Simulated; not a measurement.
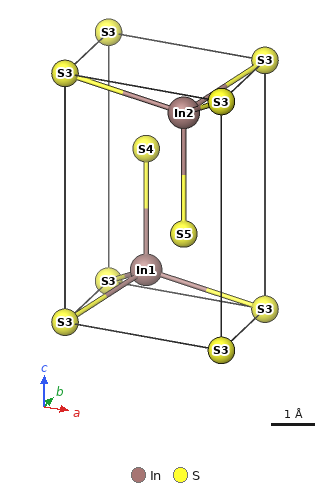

*The structure as given in the input (ball-and-stick view of the cell of the calculation, seen slightly off an axis; atoms are numbered from 1 in the order of the input).*

# Run report: In₂S₃, geometry relaxation (part 1 of 2)

System: In₂S₃ (5 atoms in the cell).
Method: DFT PBE, scalar-relativistic, plane waves, PAW, no spin polarisation.

The structure was made by swapping elements on the sites of another compound; it need not be a known phase. It belongs to a series of runs on one base structure; here: Ga3Ni2 type (P-3m1, No. 164). Figures and captions count atoms from 1; the log counts them from 0 in places.

## Output
```
Engine: dft, x86_64-unknown-linux-gnu
Pseudopotentials: kind: paw
Pseudopotential: In, paw, valence charge 13, recommended cutoff 420 eV (normal), In.paw
Pseudopotential: S, paw, valence charge 6, recommended cutoff 420 eV (normal), S.paw
Functional definition: PBE
  parameter kappa = 0.804
  parameter beta = 0.06672455060314922
  exchange = pbe_x(kappa = kappa, mu = beta*pi^2/3)
  correlation = pbe_c(beta = beta)
Crystal: 5 atoms, lattice volume = 131.255 Å³
Basis set: ecut = 420 eV, 2571 PW (Γ), exchange–correlation on 72×72×90 points (8 copies of the dense FFT grid, shifted against one another)
Bands: 27, of which v1, the nominal top of the filled ones, is band 22 counted from 1 (21 counted from 0)
Symmetry: 12 space group operations
Space group: P-3m1 (ITA 164), of the structure as read, at distance tolerance 5.1e-5 Å
k-points: 24 of 144
Non-local potential: In, projectors of the file, l = 0: 2, l = 1: 2, l = 2: 2, l = 3: 2
Non-local potential: S, projectors of the file, l = 0: 2, l = 1: 2, l = 2: 2
PAW form: soft (Blöchl's): semilocal exchange-correlation on the pseudo side does not see the compensation charge
PAW one-centre angular grid: In, 590 points (default); XC on 64 Gauss nodes
PAW one-centre angular grid: S, 110 points (default); XC on 64 Gauss nodes
Initial density: superposition of atomic densities (neutral atoms: chi_scale 0, normalization atom), corrected by the library's trained network
Initial wavefunctions: pseudopotential atomic-orbital guess
Functional: x = pbe(κ = 0.804, μ = 0.2195149727645171), c = pbe(β = 0.06672455060314922)
SCF iter   1: F=—  HF=-13900.317845 eV  |F-HF|=—  |Δ(HF+E_count)|=         —  Δρ=3.23e-3  dr2=4.02e-2  ethr=1.77e-3  ⟨swp⟩=6.2  Hψ=2903  notcnv=0
preconditioner: auto → LDOS  [metal: Δε(μ)=0.023 eV  Ē_g=11.525 eV  σ=0.100 eV  W_gap=0.13  n_scr=22 (ndim 8)  ℏωp=21.5 eV  f_vac=0.053  D(μ)=6.52/eV (n_scr^D=58)  β→1.0]
SCF iter   2: F=—  HF=-13900.309591 eV  |F-HF|=—  |Δ(HF+E_count)|=   8.25e-3  Δρ=1.99e-3  dr2=7.31e-3  ethr=9.13e-5  ⟨swp⟩=2.1  Hψ=1341  notcnv=0
SCF iter   3: F=—  HF=-13900.308733 eV  |F-HF|=—  |Δ(HF+E_count)|=   8.58e-4  Δρ=1.15e-3  dr2=3.32e-3  ethr=1.66e-5  ⟨swp⟩=2.0  Hψ=1177  notcnv=0
SCF iter   4: F=—  HF=-13900.307846 eV  |F-HF|=—  |Δ(HF+E_count)|=   8.87e-4  Δρ=2.11e-4  dr2=1.37e-4  ethr=7.55e-6  ⟨swp⟩=2.0  Hψ=1165  notcnv=0
SCF iter   5: F=—  HF=-13900.307843 eV  |F-HF|=—  |Δ(HF+E_count)|=   2.97e-6  Δρ=1.00e-4  dr2=2.44e-5  ethr=3.11e-7  ⟨swp⟩=2.0  Hψ=982  notcnv=0
SCF iter   6: F=—  HF=-13900.307821 eV  |F-HF|=—  |Δ(HF+E_count)|=   2.20e-5  Δρ=1.76e-5  dr2=4.59e-7  ethr=5.56e-8  ⟨swp⟩=2.0  Hψ=1064  notcnv=0
SCF iter   7: F=-13900.307822 eV  HF=-13900.307821 eV  |F-HF|=1.20e-8  |Δ(HF+E_count)|=   1.41e-7  Δρ=5.17e-6  dr2=4.20e-8  ethr=2.27e-10  ⟨swp⟩=6.9  Hψ=3067  notcnv=0
SCF 1 converged in 7 iterations: F = -13900.307822 eV  dr2 = 4.20e-8
  greatest PAW one-centre occupation: 0.984 electrons in one spin orbital (limit 2), on the In atom at site 1 (counted from 0), in its partial waves of l = 2
relax step   1: F+E_penalty+E_count = -13900.30782151 eV  Δ(F+E_penalty+E_count) = +0.000e0 eV  max|allowed force component| = 1.008e0 eV/Å  Δτ_max = 0.0000 Å  P = -5.810 GPa  Ω = 131.255 Å³  (7 SCF iters, dr2 threshold 1.00e-7 eV, accepted)
Crystal: 5 atoms, lattice volume = 117.596 Å³
Basis set: ecut = 420 eV, 2269 PW (Γ), exchange–correlation on 72×72×90 points (8 copies of the dense FFT grid, shifted against one another)
Initial density: handed on by an earlier stage of this run
Initial wavefunctions: those handed on with the density
iter 1 solved again at ethr=1.02e-3 eV; its pass at ethr=3.10e-3 eV (dr2=4.48e-1 eV) is discarded
SCF iter   1: F=—  HF=-13901.309487 eV  |F-HF|=—  |Δ(HF+E_count)|=         —  Δρ=1.53e-2  dr2=4.48e-1  ethr=1.02e-3  ⟨swp⟩=1.0  Hψ=4115  notcnv=0
preconditioner: auto → LDOS  [metal: Δε(μ)=0.012 eV  Ē_g=12.046 eV  σ=0.100 eV  W_gap=0.07  n_scr=22 (ndim 8)  ℏωp=22.7 eV  f_vac=0.035  D(μ)=4.08/eV (n_scr^D=22)  β→1.0]
SCF iter   2: F=—  HF=-13901.263593 eV  |F-HF|=—  |Δ(HF+E_count)|=   4.59e-2  Δρ=8.38e-3  dr2=1.12e-1  ethr=1.02e-3  ⟨swp⟩=3.1  Hψ=1368  notcnv=0
SCF iter   3: F=—  HF=-13901.229916 eV  |F-HF|=—  |Δ(HF+E_count)|=   3.37e-2  Δρ=3.55e-3  dr2=3.14e-2  ethr=2.54e-4  ⟨swp⟩=2.5  Hψ=1338  notcnv=0
SCF iter   4: F=—  HF=-13901.224843 eV  |F-HF|=—  |Δ(HF+E_count)|=   5.07e-3  Δρ=1.51e-3  dr2=5.12e-3  ethr=7.13e-5  ⟨swp⟩=1.9  Hψ=1132  notcnv=0
SCF iter   5: F=—  HF=-13901.223880 eV  |F-HF|=—  |Δ(HF+E_count)|=   9.63e-4  Δρ=3.87e-4  dr2=5.01e-4  ethr=1.16e-5  ⟨swp⟩=2.5  Hψ=1098  notcnv=0
SCF iter   6: F=—  HF=-13901.223808 eV  |F-HF|=—  |Δ(HF+E_count)|=   7.23e-5  Δρ=8.82e-5  dr2=2.14e-5  ethr=1.14e-6  ⟨swp⟩=2.4  Hψ=870  notcnv=0
SCF iter   7: F=—  HF=-13901.223775 eV  |F-HF|=—  |Δ(HF+E_count)|=   3.27e-5  Δρ=2.14e-5  dr2=3.66e-7  ethr=1.14e-9  ⟨swp⟩=5.7  Hψ=3529  notcnv=0
SCF iter   8: F=-13901.223775 eV  HF=-13901.223775 eV  |F-HF|=9.42e-9  |Δ(HF+E_count)|=   1.10e-7  Δρ=4.45e-6  dr2=3.40e-8  ethr=8.32e-10  ⟨swp⟩=2.0  Hψ=2467  notcnv=0
SCF 2 converged in 8 iterations: F = -13901.223775 eV  dr2 = 3.40e-8
relax step   2: F+E_penalty+E_count = -13901.22377539 eV  Δ(F+E_penalty+E_count) = -9.160e-1 eV  max|allowed force component| = 8.899e-1 eV/Å  Δτ_max = 0.1961 Å  P = -3.248 GPa  Ω = 117.596 Å³  energy of the carried Pulay correction = +1.881e-3 eV  (8 SCF iters, dr2 threshold 5.00e-7 eV, accepted)
Crystal: 5 atoms, lattice volume = 110.961 Å³
Basis set: ecut = 420 eV, 2197 PW (Γ), exchange–correlation on 72×72×90 points (8 copies of the dense FFT grid, shifted against one another)
iter 1 solved again at ethr=4.83e-4 eV; its pass at ethr=3.10e-3 eV (dr2=2.13e-1 eV) is discarded
SCF iter   1: F=—  HF=-13901.871660 eV  |F-HF|=—  |Δ(HF+E_count)|=         —  Δρ=1.49e-2  dr2=2.13e-1  ethr=4.83e-4  ⟨swp⟩=1.0  Hψ=3683  notcnv=0
preconditioner: auto → LDOS  [metal: Δε(μ)=0.054 eV  Ē_g=12.434 eV  σ=0.100 eV  W_gap=0.29  n_scr=22 (ndim 8)  ℏωp=23.4 eV  f_vac=0.033  D(μ)=4.13/eV (n_scr^D=22)  β→1.0]
SCF iter   2: F=—  HF=-13901.853668 eV  |F-HF|=—  |Δ(HF+E_count)|=   1.80e-2  Δρ=9.09e-3  dr2=1.27e-1  ethr=4.83e-4  ⟨swp⟩=3.0  Hψ=1380  notcnv=0
SCF iter   3: F=—  HF=-13901.810389 eV  |F-HF|=—  |Δ(HF+E_count)|=   4.33e-2  Δρ=2.05e-3  dr2=6.74e-3  ethr=2.88e-4  ⟨swp⟩=2.2  Hψ=1303  notcnv=0
SCF iter   4: F=—  HF=-13901.809244 eV  |F-HF|=—  |Δ(HF+E_count)|=   1.15e-3  Δρ=4.53e-4  dr2=3.33e-4  ethr=1.53e-5  ⟨swp⟩=2.0  Hψ=1149  notcnv=0
SCF iter   5: F=—  HF=-13901.809201 eV  |F-HF|=—  |Δ(HF+E_count)|=   4.23e-5  Δρ=1.65e-4  dr2=7.31e-5  ethr=7.56e-7  ⟨swp⟩=2.3  Hψ=1138  notcnv=0
SCF iter   6: F=—  HF=-13901.809199 eV  |F-HF|=—  |Δ(HF+E_count)|=   2.42e-6  Δρ=5.24e-5  dr2=9.35e-6  ethr=1.66e-7  ⟨swp⟩=2.0  Hψ=847  notcnv=0
SCF iter   7: F=—  HF=-13901.809197 eV  |F-HF|=—  |Δ(HF+E_count)|=   1.46e-6  Δρ=1.58e-5  dr2=6.38e-7  ethr=2.13e-8  ⟨swp⟩=1.9  Hψ=718  notcnv=0
SCF iter   8: F=-13901.809197 eV  HF=-13901.809197 eV  |F-HF|=2.61e-8  |Δ(HF+E_count)|=   1.81e-8  Δρ=4.32e-6  dr2=3.78e-8  ethr=1.14e-9  ⟨swp⟩=5.4  Hψ=2520  notcnv=0
SCF 3 converged in 8 iterations: F = -13901.809197 eV  dr2 = 3.78e-8
  greatest PAW one-centre occupation: 0.985 electrons in one spin orbital (limit 2), on the In atom at site 1 (counted from 0), in its partial waves of l = 2
relax step   3: F+E_penalty+E_count = -13901.80919730 eV  Δ(F+E_penalty+E_count) = -5.854e-1 eV  max|allowed force component| = 8.229e-1 eV/Å  Δτ_max = 0.1951 Å  P = -0.591 GPa  Ω = 110.961 Å³  energy of the carried Pulay correction = +2.872e-3 eV  (8 SCF iters, dr2 threshold 5.00e-7 eV, accepted)
Crystal: 5 atoms, lattice volume = 108.718 Å³
Basis set: ecut = 420 eV, 2149 PW (Γ), exchange–correlation on 72×72×90 points (8 copies of the dense FFT grid, shifted against one another)
iter 1 solved again at ethr=2.91e-4 eV; its pass at ethr=3.10e-3 eV (dr2=1.28e-1 eV) is discarded
SCF iter   1: F=—  HF=-13902.112927 eV  |F-HF|=—  |Δ(HF+E_count)|=         —  Δρ=1.24e-2  dr2=1.28e-1  ethr=2.91e-4  ⟨swp⟩=1.0  Hψ=3752  notcnv=0
preconditioner: auto → LDOS  [metal: Δε(μ)=0.016 eV  Ē_g=12.575 eV  σ=0.100 eV  W_gap=0.09  n_scr=22 (ndim 8)  ℏωp=23.6 eV  f_vac=0.036  D(μ)=3.20/eV (n_scr^D=22)  β→1.0]
SCF iter   2: F=—  HF=-13902.103637 eV  |F-HF|=—  |Δ(HF+E_count)|=   9.29e-3  Δρ=7.04e-3  dr2=8.54e-2  ethr=2.91e-4  ⟨swp⟩=2.2  Hψ=1303  notcnv=0
SCF iter   3: F=—  HF=-13902.078332 eV  |F-HF|=—  |Δ(HF+E_count)|=   2.53e-2  Δρ=2.09e-3  dr2=7.99e-3  ethr=1.94e-4  ⟨swp⟩=2.1  Hψ=1298  notcnv=0
SCF iter   4: F=—  HF=-13902.076725 eV  |F-HF|=—  |Δ(HF+E_count)|=   1.61e-3  Δρ=7.02e-4  dr2=1.51e-3  ethr=1.82e-5  ⟨swp⟩=2.9  Hψ=1183  notcnv=0
SCF iter   5: F=—  HF=-13902.076472 eV  |F-HF|=—  |Δ(HF+E_count)|=   2.53e-4  Δρ=2.39e-4  dr2=1.45e-4  ethr=3.43e-6  ⟨swp⟩=2.0  Hψ=789  notcnv=0
SCF iter   6: F=—  HF=-13902.076452 eV  |F-HF|=—  |Δ(HF+E_count)|=   1.99e-5  Δρ=3.97e-5  dr2=1.74e-6  ethr=3.29e-7  ⟨swp⟩=2.0  Hψ=825  notcnv=0
SCF iter   7: F=-13902.076453 eV  HF=-13902.076453 eV  |F-HF|=5.63e-8  |Δ(HF+E_count)|=   8.27e-7  Δρ=8.92e-6  dr2=6.02e-8  ethr=1.14e-9  ⟨swp⟩=7.0  Hψ=3153  notcnv=0
SCF 4 converged in 7 iterations: F = -13902.076453 eV  dr2 = 6.02e-8
relax step   4: F+E_penalty+E_count = -13902.07645300 eV  Δ(F+E_penalty+E_count) = -2.673e-1 eV  max|allowed force component| = 3.741e-1 eV/Å  Δτ_max = 0.1950 Å  P = +0.729 GPa  Ω = 108.718 Å³  energy of the carried Pulay correction = +3.219e-3 eV  (7 SCF iters, dr2 threshold 5.00e-7 eV, accepted)
Crystal: 5 atoms, lattice volume = 109.241 Å³
iter 1 solved again at ethr=4.31e-5 eV; its pass at ethr=3.10e-3 eV (dr2=1.90e-2 eV) is discarded
SCF iter   1: F=—  HF=-13902.126111 eV  |F-HF|=—  |Δ(HF+E_count)|=         —  Δρ=4.12e-3  dr2=1.88e-2  ethr=4.31e-5  ⟨swp⟩=1.8  Hψ=3314  notcnv=0
preconditioner: auto → LDOS  [metal: Δε(μ)=0.044 eV  Ē_g=12.541 eV  σ=0.100 eV  W_gap=0.24  n_scr=22 (ndim 8)  ℏωp=23.6 eV  f_vac=0.042  D(μ)=2.49/eV (n_scr^D=20)  β→1.0]
SCF iter   2: F=—  HF=-13902.123065 eV  |F-HF|=—  |Δ(HF+E_count)|=   3.05e-3  Δρ=1.21e-3  dr2=2.67e-3  ethr=4.28e-5  ⟨swp⟩=2.1  Hψ=944  notcnv=0
SCF iter   3: F=—  HF=-13902.122530 eV  |F-HF|=—  |Δ(HF+E_count)|=   5.35e-4  Δρ=3.96e-4  dr2=3.35e-4  ethr=6.06e-6  ⟨swp⟩=2.8  Hψ=1160  notcnv=0
SCF iter   4: F=—  HF=-13902.122478 eV  |F-HF|=—  |Δ(HF+E_count)|=   5.24e-5  Δρ=1.60e-4  dr2=4.87e-5  ethr=7.61e-7  ⟨swp⟩=2.9  Hψ=1189  notcnv=0
SCF iter   5: F=—  HF=-13902.122468 eV  |F-HF|=—  |Δ(HF+E_count)|=   1.00e-5  Δρ=5.53e-5  dr2=1.14e-5  ethr=1.11e-7  ⟨swp⟩=3.0  Hψ=1219  notcnv=0
SCF iter   6: F=-13902.122465 eV  HF=-13902.122466 eV  |F-HF|=3.16e-7  |Δ(HF+E_count)|=   2.36e-6  Δρ=1.81e-5  dr2=4.77e-7  ethr=1.14e-9  ⟨swp⟩=4.3  Hψ=3344  notcnv=0
SCF 5 converged in 6 iterations: F = -13902.122465 eV  dr2 = 4.77e-7
relax step   5: F+E_penalty+E_count = -13902.12246519 eV  Δ(F+E_penalty+E_count) = -4.601e-2 eV  max|allowed force component| = 1.288e-1 eV/Å  Δτ_max = 0.1100 Å  P = +0.453 GPa  Ω = 109.241 Å³  energy of the carried Pulay correction = +3.138e-3 eV  (6 SCF iters, dr2 threshold 5.00e-7 eV, accepted)
Crystal: 5 atoms, lattice volume = 109.981 Å³
Basis set: ecut = 420 eV, 2173 PW (Γ), exchange–correlation on 72×72×90 points (8 copies of the dense FFT grid, shifted against one another)
iter 1 solved again at ethr=1.34e-5 eV; its pass at ethr=3.10e-3 eV (dr2=5.89e-3 eV) is discarded
SCF iter   1: F=—  HF=-13902.132854 eV  |F-HF|=—  |Δ(HF+E_count)|=         —  Δρ=2.02e-3  dr2=5.90e-3  ethr=1.34e-5  ⟨swp⟩=1.0  Hψ=3539  notcnv=0
preconditioner: auto → LDOS  [metal: Δε(μ)=0.053 eV  Ē_g=12.511 eV  σ=0.100 eV  W_gap=0.28  n_scr=22 (ndim 8)  ℏωp=23.5 eV  f_vac=0.044  D(μ)=2.41/eV (n_scr^D=20)  β→1.0]
SCF iter   2: F=—  HF=-13902.133723 eV  |F-HF|=—  |Δ(HF+E_count)|=   8.69e-4  Δρ=1.79e-3  dr2=7.57e-3  ethr=1.34e-5  ⟨swp⟩=2.0  Hψ=1209  notcnv=0
SCF iter   3: F=—  HF=-13902.131464 eV  |F-HF|=—  |Δ(HF+E_count)|=   2.26e-3  Δρ=2.25e-4  dr2=1.00e-4  ethr=1.34e-5  ⟨swp⟩=2.0  Hψ=1180  notcnv=0
SCF iter   4: F=—  HF=-13902.131468 eV  |F-HF|=—  |Δ(HF+E_count)|=   3.39e-6  Δρ=7.19e-5  dr2=9.54e-6  ethr=2.28e-7  ⟨swp⟩=2.0  Hψ=842  notcnv=0
SCF iter   5: F=—  HF=-13902.131467 eV  |F-HF|=—  |Δ(HF+E_count)|=   6.78e-7  Δρ=2.28e-5  dr2=1.47e-6  ethr=2.17e-8  ⟨swp⟩=2.1  Hψ=857  notcnv=0
SCF iter   6: F=-13902.131467 eV  HF=-13902.131467 eV  |F-HF|=7.66e-8  |Δ(HF+E_count)|=   2.26e-7  Δρ=7.26e-6  dr2=9.55e-8  ethr=1.14e-9  ⟨swp⟩=6.0  Hψ=2704  notcnv=0
SCF 6 converged in 6 iterations: F = -13902.131467 eV  dr2 = 9.55e-8
relax step   6: F+E_penalty+E_count = -13902.13146671 eV  Δ(F+E_penalty+E_count) = -9.002e-3 eV  max|allowed force component| = 6.679e-2 eV/Å  Δτ_max = 0.0357 Å  P = +0.137 GPa  Ω = 109.981 Å³  energy of the carried Pulay correction = +3.023e-3 eV  (6 SCF iters, dr2 threshold 5.00e-7 eV, accepted)
Crystal: 5 atoms, lattice volume = 110.359 Å³
iter 1 solved again at ethr=8.91e-6 eV; its pass at ethr=3.10e-3 eV (dr2=3.92e-3 eV) is discarded
SCF iter   1: F=—  HF=-13902.135014 eV  |F-HF|=—  |Δ(HF+E_count)|=         —  Δρ=1.71e-3  dr2=3.88e-3  ethr=8.91e-6  ⟨swp⟩=1.4  Hψ=3476  notcnv=0
preconditioner: auto → LDOS  [metal: Δε(μ)=0.055 eV  Ē_g=12.499 eV  σ=0.100 eV  W_gap=0.30  n_scr=22 (ndim 8)  ℏωp=23.4 eV  f_vac=0.044  D(μ)=2.51/eV (n_scr^D=20)  β→1.0]
SCF iter   2: F=—  HF=-13902.136170 eV  |F-HF|=—  |Δ(HF+E_count)|=   1.16e-3  Δρ=1.79e-3  dr2=7.59e-3  ethr=8.82e-6  ⟨swp⟩=2.0  Hψ=1193  notcnv=0
SCF iter   3: F=—  HF=-13902.134017 eV  |F-HF|=—  |Δ(HF+E_count)|=   2.15e-3  Δρ=4.44e-4  dr2=4.39e-4  ethr=8.82e-6  ⟨swp⟩=2.0  Hψ=1179  notcnv=0
SCF iter   4: F=—  HF=-13902.133893 eV  |F-HF|=—  |Δ(HF+E_count)|=   1.24e-4  Δρ=6.15e-5  dr2=5.47e-6  ethr=9.98e-7  ⟨swp⟩=2.0  Hψ=1160  notcnv=0
SCF iter   5: F=—  HF=-13902.133894 eV  |F-HF|=—  |Δ(HF+E_count)|=   1.55e-6  Δρ=1.63e-5  dr2=8.07e-7  ethr=1.24e-8  ⟨swp⟩=2.2  Hψ=1161  notcnv=0
SCF iter   6: F=-13902.133894 eV  HF=-13902.133894 eV  |F-HF|=3.55e-8  |Δ(HF+E_count)|=   1.37e-7  Δρ=3.93e-6  dr2=4.15e-8  ethr=6.34e-10  ⟨swp⟩=6.1  Hψ=2696  notcnv=0
SCF 7 converged in 6 iterations: F = -13902.133894 eV  dr2 = 4.15e-8
relax step   7: F+E_penalty+E_count = -13902.13389393 eV  Δ(F+E_penalty+E_count) = -2.427e-3 eV  max|allowed force component| = 7.816e-3 eV/Å  Δτ_max = 0.0225 Å  P = -0.043 GPa  Ω = 110.359 Å³  energy of the carried Pulay correction = +2.965e-3 eV  (6 SCF iters, dr2 threshold 2.79e-7 eV, accepted)
Basis set: ecut = 420 eV, 2173 PW (Γ), exchange–correlation on 64×64×80 points (8 copies of the dense FFT grid, shifted against one another)
Initial wavefunctions: pseudopotential atomic-orbital guess (no wavefunctions were taken with the density)
iter 1 solved again at ethr=3.88e-7 eV; its pass at ethr=3.10e-3 eV (dr2=1.71e-4 eV) is discarded
SCF iter   1: F=—  HF=-13902.130752 eV  |F-HF|=—  |Δ(HF+E_count)|=         —  Δρ=2.08e-4  dr2=7.90e-6  ethr=3.88e-7  ⟨swp⟩=2.7  Hψ=4461  notcnv=0
preconditioner: auto → LDOS  [metal: Δε(μ)=0.055 eV  Ē_g=12.496 eV  σ=0.100 eV  W_gap=0.30  n_scr=22 (ndim 8)  ℏωp=23.4 eV  f_vac=0.044  D(μ)=2.51/eV (n_scr^D=20)  β→1.0]
SCF iter   2: F=—  HF=-13902.130878 eV  |F-HF|=—  |Δ(HF+E_count)|=   1.26e-4  Δρ=7.01e-5  dr2=3.79e-6  ethr=1.80e-8  ⟨swp⟩=2.0  Hψ=1154  notcnv=0
SCF iter   3: F=—  HF=-13902.130878 eV  |F-HF|=—  |Δ(HF+E_count)|=   5.65e-8  Δρ=1.99e-5  dr2=4.15e-7  ethr=8.62e-9  ⟨swp⟩=2.1  Hψ=1118  notcnv=0
SCF iter   4: F=—  HF=-13902.130878 eV  |F-HF|=—  |Δ(HF+E_count)|=   1.66e-7  Δρ=3.86e-6  dr2=1.16e-8  ethr=9.43e-10  ⟨swp⟩=2.0  Hψ=1167  notcnv=0
SCF iter   5: F=-13902.130878 eV  HF=-13902.130878 eV  |F-HF|=4.89e-10  |Δ(HF+E_count)|=   4.63e-9  Δρ=5.55e-7  dr2=6.67e-10  ethr=7.27e-12  ⟨swp⟩=5.2  Hψ=2710  notcnv=0
SCF 8 converged in 5 iterations: F = -13902.130878 eV  dr2 = 6.67e-10
relax step   8: F+E_penalty+E_count = -13902.13087759 eV  Δ(F+E_penalty+E_count) = +3.016e-3 eV  max|allowed force component| = 7.538e-3 eV/Å  Δτ_max = 0.0000 Å  P = -0.046 GPa  Ω = 110.359 Å³  stress off target by 9.12e-2 GPa  SCF on the basis re-selected at this cell (its energy is not comparable with the rows above)  (5 SCF iters)
```

Timing: the PBE cell relaxation behind this (5 atoms in its input) took 28 s on one thread of Intel Xeon 6975P-C (Granite Rapids), with a peak memory of 0.44 GiB. Launch command: `dft run input.yaml --threads 1 --pin off --max-ram 2560MiB --backend cpu --events-out ev --progress --plain --runs-dir out`. The host was shared with other jobs. The program was a development build.
